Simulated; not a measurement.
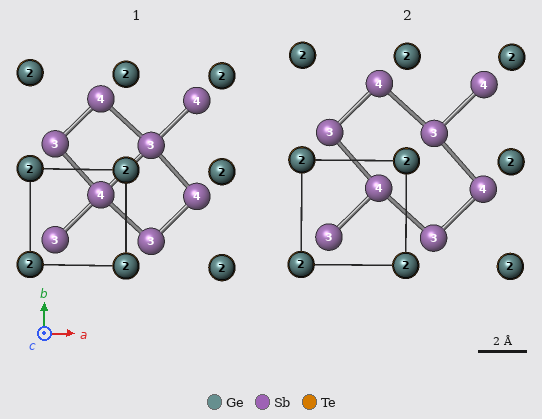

Two geometries of solid Ge₂Sb₂Te (a generated structure, set up in Cmmm) (coarse preliminary run), drawn at one scale. One is the start of a relaxation, the other its converged end. A ball-and-stick model of the cell of the calculation, repeated 2 × 2 × 1 with one cell outlined, seen along the c axis.

Theory: DFT PBE, scalar-relativistic, plane waves, PAW. Set-up: plane-wave cutoff 420 eV; k-point mesh 4 × 4 × 2; occupations gaussian; smearing width 0.1 eV; no spin polarisation; cell and atoms relaxed; force threshold 0.04 eV/Å; at most 70 steps.

Q: Which geometry has the lower energy?

A: Structure 2 is the relaxed one. The largest moves relative to the cell, 0.21 Å, are those of Ge atoms. Largest moves by element: Ge 0.21 Å, Sb 0.01 Å. Te stays in place. The drawn cell changes as follows: a = b 4.054 → 4.422 Å (+9.1 %), c 9.239 → 9.963 Å (+7.8 %), γ 90.9° → 90.1°; the volume changes by +28.3 %. Among the contacts that change: Ge–Sb 2.476 → 2.869 Å, Sb–Sb 2.978 → 3.299 Å, Sb–Sb 2.893 → 3.135 Å, Sb–Sb 2.708 → 2.948 Å. The space group stays Cmmm (No. 65). The energy falls by 449 meV per atom in 6 accepted moves (7 points after the start). The largest force component goes from 3.7 to 0.0097 eV/Å. Pressure: 15.01 GPa at the start and 0.19 GPa at the end. At 1 point the geometry stayed and the basis and grid were re-selected for the new cell (energy shift of 3.7 meV per atom at most each time).

Limits of the set-up: the k-point mesh may be coarse for a cell with partly filled bands; without a dispersion correction the spacing of layers or molecules that only dispersion holds together is unreliable.

The PBE cell relaxation behind this (5 atoms in its input) needed 1.9 min of wall time on one thread of AMD EPYC (Zen 3), with a peak memory of 0.51 GiB. Command: `dft run input.yaml --threads 1 --pin off --max-ram 2560MiB --backend cpu --events-out ev --progress --plain --runs-dir out`. The host was shared, and the program was a development build.
